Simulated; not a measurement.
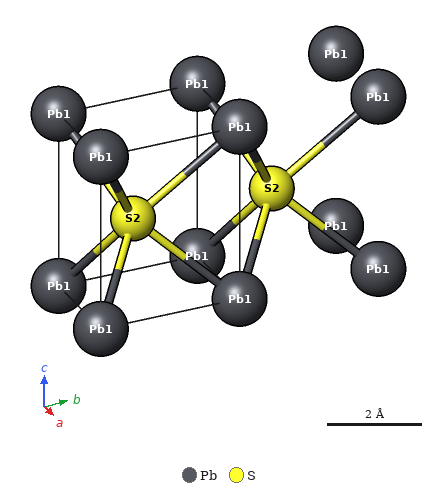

*The structure (ball-and-stick view of the cell of the calculation, repeated 1 × 2 × 1, seen slightly off an axis; atoms are numbered from 1 in the order of the input). An atom can appear more than once, as a periodic image.*

**Single-point calculation of PbS**

System: PbS (P-6m2, 2 atoms in the cell).
Method: DFT, r2SCAN, plane waves, PAW, no spin polarisation.

The structure was built on a prototype by a generator; it need not be a known phase. Some settings of this run were made unusual or wrong on purpose. Figures and captions count atoms from 1; the log counts them from 0 in places.

### Input file
```yaml
crystal:
  lattice:
    - [4.048187894914, -2.886767576527e-11, 0.0]
    - [-2.024093947432, 3.505833556302, 0.0]
    - [0.0, 0.0, 3.7841695152]
  atoms:
    - { symbol: Pb, position: [-3.700743415525e-17, 0.0, 0.0] }
    - { symbol: S, position: [0.6666666666667, 0.3333333333333, 0.5] }
basis:
  ecutwfc: 500
  ecutrho_ratio: 2
kpoints:
  mp_grid: { grid: [10, 10, 10] }
hamiltonian:
  xc: r2scan
scf:
  occupations: { method: gaussian, width: 0.05 }
  max_iter: 100
output:
  forces: true
  stress: true
```

Command:
```bash
dft run input.yaml --threads 2 --pin off --max-ram 2662MiB --backend cpu --events-out ev --progress --plain --runs-dir out
```

### Output
```
Warning: basis.ecutrho_ratio = 2 (ecutrho = 1000 eV) is below the records' recommended 2000 eV
settings of this run that can trade accuracy for cost: basis.ecutrho_ratio < 4. Do not mix this run's numbers with those of runs without the same settings; the input reference describes each key
Engine: dft, aarch64-unknown-linux-gnu
Pseudopotentials: kind: paw
Pseudopotential: Pb, paw, valence charge 14, recommended cutoff 500 eV (meta_gga), Pb.paw
Pseudopotential: S, paw, valence charge 6, recommended cutoff 500 eV (meta_gga), S.paw
Functional definition: r2SCAN
  parameter k0 = 0.174
  parameter k1 = 0.065
  parameter a1 = 4.9479
  exchange = r2scan_x(k0 = k0, k1 = k1, a1 = a1)
  correlation = r2scan_c
Crystal: 2 atoms, lattice volume = 53.706 Å³
Basis set: ecut = 500 eV, 1387 PW (Γ), exchange–correlation on 120×120×96 points (64 copies of the dense FFT grid, shifted against one another)
Bands: 14, of which v1, the nominal top of the filled ones, is band 10 counted from 1 (9 counted from 0)
Symmetry: 12 space group operations
Space group: P-6m2 (ITA 187), of the structure as read, at distance tolerance 3.8e-5 Å
k-points: 84 of 1000 (time reversal used)
Non-local potential: Pb, projectors of the file, l = 0: 2, l = 1: 2, l = 2: 2, l = 3: 2
Non-local potential: S, projectors of the file, l = 0: 2, l = 1: 2, l = 2: 2
PAW form: soft (Blöchl's): semilocal exchange-correlation on the pseudo side does not see the compensation charge
PAW frozen core: Pb, regenerated for the run's functional (the file was generated under x = pbe(κ = 0.804, μ = 0.2195149727645171), c = pbe(β = 0.06672455060314922))
PAW frozen core: S, regenerated for the run's functional (the file was generated under x = pbe(κ = 0.804, μ = 0.2195149727645171), c = pbe(β = 0.06672455060314922))
PAW one-centre angular grid: Pb, 590 points (default); XC on 160 Gauss nodes
PAW one-centre angular grid: S, 302 points (default); XC on 160 Gauss nodes
Initial density: superposition of atomic densities (neutral atoms: chi_scale 0, normalization atom), corrected by the library's trained network
Initial wavefunctions: pseudopotential atomic-orbital guess
Functional: x = r2scan, c = r2scan; τ floored in thin density (d = 2e-4 eV/Å³)
SCF iter   1: F=—  HF=-12827.726915 eV  |F-HF|=—  |Δ(HF+E_count)|=         —  Δρ=6.06e-3  dr2=1.42e-2  dr2_τ=3.03e-3  ethr=1.77e-3  ⟨swp⟩=6.6  Hψ=7316  notcnv=0
preconditioner: auto → none  [insulator: Δε(μ)=0.181 eV  Ē_g=16.163 eV  σ=0.050 eV  W_gap=0.83  n_scr=8 (ndim 8)  ℏωp=22.7 eV  f_vac=0.000  D(μ)=0.08/eV (n_scr^D=0)  ε∞_Penn≈3.0]
SCF iter   2: F=—  HF=-12827.734287 eV  |F-HF|=—  |Δ(HF+E_count)|=   7.37e-3  Δρ=2.00e-3  dr2=1.62e-3  dr2_τ=3.86e-5  ethr=7.11e-5  ⟨swp⟩=2.0  Hψ=3024  notcnv=0
SCF iter   3: F=—  HF=-12827.734562 eV  |F-HF|=—  |Δ(HF+E_count)|=   2.75e-4  Δρ=6.57e-4  dr2=1.65e-4  dr2_τ=3.85e-6  ethr=8.11e-6  ⟨swp⟩=2.6  Hψ=1544  notcnv=0
SCF iter   4: F=—  HF=-12827.734630 eV  |F-HF|=—  |Δ(HF+E_count)|=   6.82e-5  Δρ=2.67e-4  dr2=7.05e-5  dr2_τ=5.95e-6  ethr=8.23e-7  ⟨swp⟩=3.0  Hψ=2019  notcnv=0
SCF iter   5: F=—  HF=-12827.734620 eV  |F-HF|=—  |Δ(HF+E_count)|=   1.02e-5  Δρ=5.46e-5  dr2=6.90e-7  dr2_τ=8.25e-9  ethr=3.52e-7  ⟨swp⟩=2.2  Hψ=1487  notcnv=0
SCF iter   6: F=-12827.734621 eV  HF=-12827.734621 eV  |F-HF|=3.51e-8  |Δ(HF+E_count)|=   1.12e-6  Δρ=8.51e-6  dr2=5.54e-8  dr2_τ=2.83e-9  ethr=5.00e-10  ⟨swp⟩=5.0  Hψ=4372  notcnv=0
SCF 1 converged in 6 iterations: F = -12827.734621 eV  dr2 = 5.54e-8
  greatest PAW one-centre occupation: 0.980 electrons in one spin orbital (limit 2), on the Pb atom at site 0 (counted from 0), in its partial waves of l = 2
```

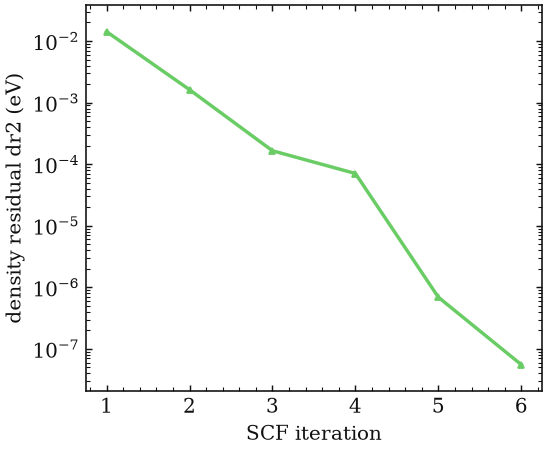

*Convergence of the self-consistent field: density residual dr2 against the SCF iteration.*

The residual falls at every step.

```
SCF converged after 6 iterations
Free energy (F): -12827.734621 eV
Harris-Foulkes:  -12827.734621 eV  (|F-HF|=3.51e-8)
Internal energy: -12827.734515 eV  (E = F + TS)
E sigma→0 (E₀):  -12827.734568 eV
Entropy (-TS):   -0.000106 eV (-0.053 meV/atom)
Fermi energy:    7.841100 eV
--- Per-component energies (eV) ---
  E_band       = -74.378954
  E_kinetic    = 392.298035
  E_local      = -1258.816637  (includes V_loc(G=0)·N_el)
  E_nonlocal   = 379.056311
  E_hartree    = 490.696798
  E_xc         = -300.444327
  E_vxc        = -239.783750  (∫ρ·V_xc dr)
  E_paw        = -11040.264777  (= ΣΔE_a)
  E_vpaw       = -343.442525  (= ΣTr[D̂ρ^β])
  E_aug_tail   = 0.000477  (compensation charges beyond the density's cutoff)
  E_vtau       = 14.919583  (kinetic-family band-sum trace: ∫τ·v_τ [+ j·A + Jᵃ·Aᵃ] dr)
  E_ewald      = -1491.116130
  E_core_change = 0.855736  (= ΣΔE_core)
  E_smearing   = -0.000106  (= −TS)
  E_closure    = 0.000000  (closes the sum)
  Σ components = -12827.734621   (vs F -12827.734621, Δ=0.00e0)
--- Forces (eV/Å), atoms counted from 1 ---
  atom   1  Pb     0.00000000     0.00000000     0.00000000
  atom   2  S     -0.00000000     0.00000000     0.00000000
  max |Σ_I F_I| component: 7.40e-17 eV/Å
--- Stress (GPa, compression-positive) ---
       -0.018440      -0.000000       0.000000
       -0.000000      -0.018440       0.000000
        0.000000       0.000000      -0.113909
  P = ⅓ Tr σ = -0.0503 GPa (-0.503 kbar)
settings of this run that can trade accuracy for cost: basis.ecutrho_ratio < 4. Do not mix this run's numbers with those of runs without the same settings; the input reference describes each key
```

### What the run reported

| quantity | value |
| --- | --- |
| outcome | converged |
| space group (tolerance 0.01 Å) | P-6m2 (187) |
| electrons treated | 20 |
| free energy | −12827.7346 eV |
| Fermi energy | 7.841 eV |
| pressure | −0.05 GPa |
| largest force (length of the vector) | under 0.001 eV/Å |
| hardware | 2 threads of Arm Neoverse V2, 24 GiB of memory available, shared host |
| wall time | 5.4 s (CPU time 10 s) |
| peak memory | 0.45 GiB |

### Remarks

A setting was made wrong on purpose: a density cutoff below the usual four times the waves' (`basis.ecutrho_ratio`). It hardly changed the energy here: the run converged to that of the sound run within 1 meV per atom. The program warns: the cutoff is below the recommended one.
